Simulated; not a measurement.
# Calculations on O₃₃Mg₃₁

Part 1: Relaxation

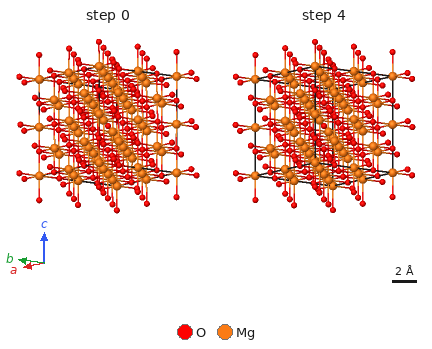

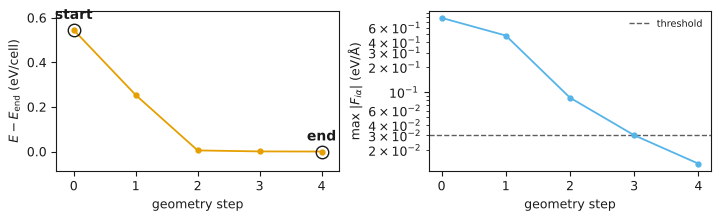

First and last geometry of a relaxation of a defect cell of composition O$_{33}$Mg$_{31}$ (cell charge +3), with the history of the run. A ball-and-stick model of the cell of the calculation, seen from a free direction.

Level of theory: DFT, PBEsol, PAW, plane waves. Settings: plane-wave cutoff 420 eV; k-point mesh 1 × 1 × 1; mesh shifted by (0.25, 0.25, 0.25); collinear spin; atoms relaxed in a fixed cell; force threshold 0.03 eV/Å; at most 80 steps.

### Did the run converge, and what did it change?

It converged. The atom that moves furthest is an O atom (0.10 Å roughly along −c). Largest moves by element: O 0.10 Å, Mg 0.05 Å. The cell doesn't change. Among the contacts that change: Mg–O 2.047 → 2.140 Å, Mg–O 2.110 → 2.197 Å, Mg–O 2.142 → 2.075 Å, Mg–O 2.039 → 2.106 Å. Bond angles that change, for instance: O–Mg–O 91.4° → 85.1°, O–Mg–O 89.8° → 85.5°, Mg–O–Mg 179.5° → 175.3°. Over 4 geometry steps the energy falls by 0.545 eV per cell of the calculation. Largest force component: 0.79 eV/Å at the start, 0.014 eV/Å at the end. The program noted that the starting moments weren't kept. Cost: 7 s on 1 × NVIDIA GB300 Max-Q with 8 threads of Arm Neoverse-V2, peak memory 1.7 GiB.

Limits of the set-up: the periodic images lie only 8.4 Å apart, so the values are limited by the cell's size; the cell is charged, on a uniform background, and energies carry no finite-size correction.

Part 2: Relaxation

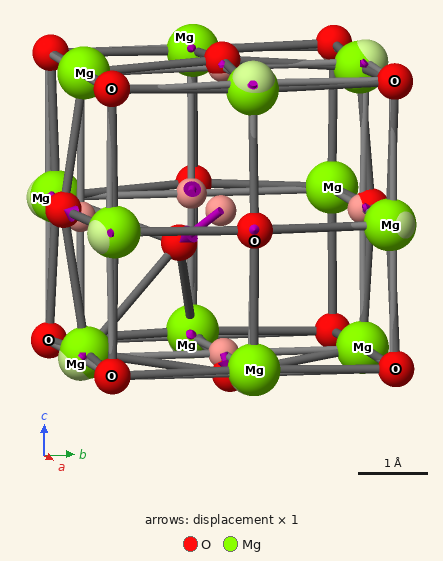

This is a relaxation of a defect cell of composition O$_{33}$Mg$_{31}$ (cell charge −2). The starting structure is drawn faded, the final one solid; purple arrows show the displacements, at their true length.

A ball-and-stick model of the atoms within 4.2 Å of the atom that moves most (axes of the cell of the calculation (origin shifted)), seen slightly off an axis.

Method: DFT, PBEsol, PAW, plane waves. (plane-wave cutoff 420 eV; k-point mesh 1 × 1 × 1; mesh shifted by (0.25, 0.25, 0.25); collinear spin; atoms relaxed in a fixed cell; force threshold 0.03 eV/Å; at most 80 steps)

Question: What did the optimiser do to the structure, and how much energy did it gain?

Answer: The largest move is that of an O atom, 0.90 Å along [−1 −1 −1]. By element the largest moves are O 0.90 Å, Mg 0.15 Å. The lattice vectors keep their values. Among the contacts that change: Mg–O 3.000 → 2.190 Å, Mg–O 2.969 → 2.191 Å, Mg–O 2.137 → 2.017 Å, Mg–O 2.162 → 2.060 Å. New near contacts form, among them: Mg–O (2.97 → 2.19 Å), Mg–O (3.00 → 2.19 Å). The energy falls by 4.319 eV per cell of the calculation in 15 geometry steps. Largest force component: 3.8 eV/Å at the start, 0.026 eV/Å at the end. Cost: 12 s on 1 × NVIDIA GB200 with 8 threads of Arm Neoverse-V2, peak memory 1.8 GiB.

Limits of the set-up: the periodic images lie only 8.4 Å apart, so the values are limited by the cell's size; the cell is charged, on a uniform background, and energies carry no finite-size correction.

Part 3: Defect

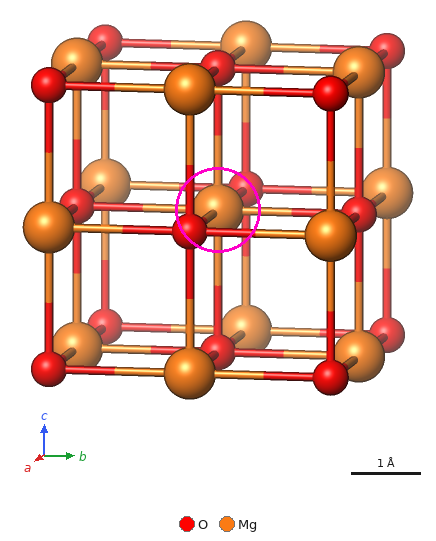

Perfect MgO. Style: ball-and-stick. Shown: the atoms within 3.8 Å of one point, slightly off an axis.

Theory: DFT, PBEsol, PAW, plane waves. (plane-wave cutoff 420 eV; k-point mesh 1 × 1 × 1; mesh shifted by (0.25, 0.25, 0.25); collinear spin) Fermi-Dirac smearing of 0.01 eV. A uniform background neutralises the charged cell. The axes drawn are those of the host's conventional cell.

A magnesium atom is replaced by oxygen at the ringed place, in charge state +1. The supercell has 64 sites, and the atoms are relaxed at the host's cell.

**Predict the relaxed surroundings of the defect.**

In the host the Mg atom has 6 O at 2.11 Å; the O atom ends with 1 O at 1.34 Å. Of the host's atoms, an oxygen atom moves furthest from its site, by 0.26 Å. The O atom itself moves about 0.51 Å from where it was put, the exact value depending on how a shift of the host is counted. The cell's net moment is 1.00 μB.

The relaxed defect, seen from the same direction:

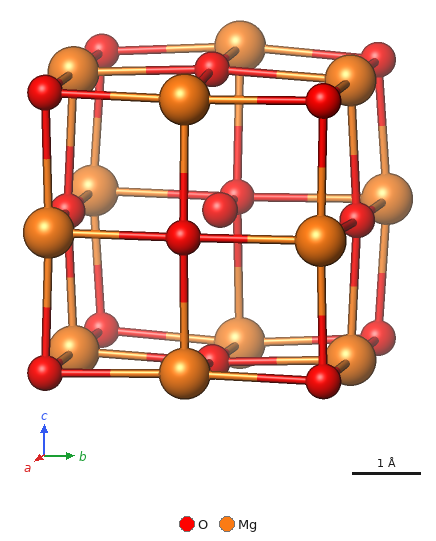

Limits of the set-up: the periodic images lie only 8.4 Å apart, so the values are limited by the cell's size; the cell is charged, on a uniform background, and energies carry no finite-size correction.

Part 4: Defect

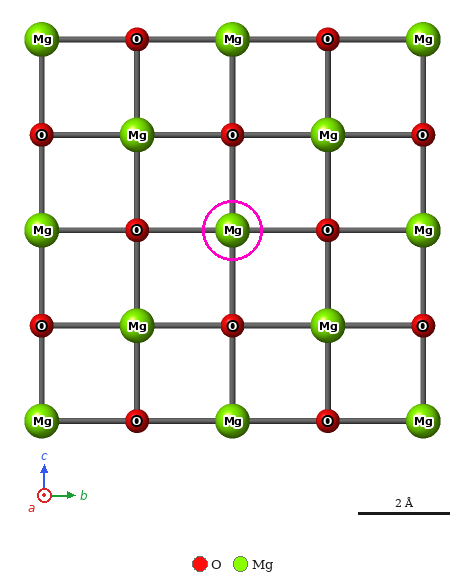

Perfect MgO. The picture is a ball-and-stick view of the atoms within 6.0 Å of one point, in a slice 3.4 Å thick across the line of sight, seen along the a axis.

These are results of DFT, PBEsol, PAW, plane waves, not measurements. Settings: plane-wave cutoff 420 eV; k-point mesh 1 × 1 × 1; mesh shifted by (0.25, 0.25, 0.25); no spin polarisation. Fermi-Dirac smearing of 0.01 eV. The axes drawn are those of the host's conventional cell.

A magnesium atom is replaced by oxygen at the ringed place, in charge state 0. The supercell has 64 sites, and the atoms are relaxed at the host's cell.

> Predict the relaxed surroundings of the defect.

In the host the Mg atom has 6 O at 2.11 Å; the O atom ends with 6 O at 1.98 to 2.25 Å. Of the host's atoms, an oxygen atom moves furthest from its site, by 0.14 Å.

The relaxed defect, seen from the same direction:

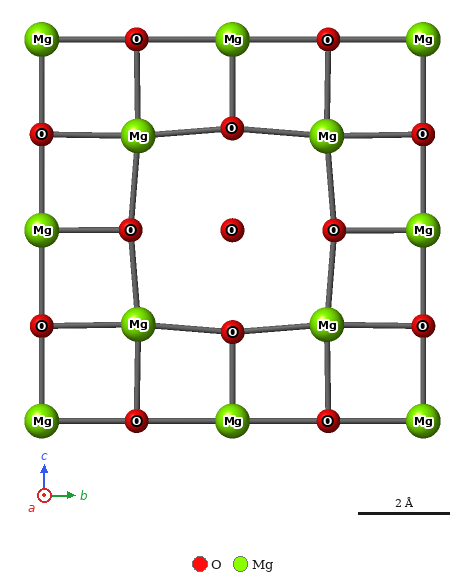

Limits of the set-up: the periodic images lie only 8.4 Å apart, so the values are limited by the cell's size.
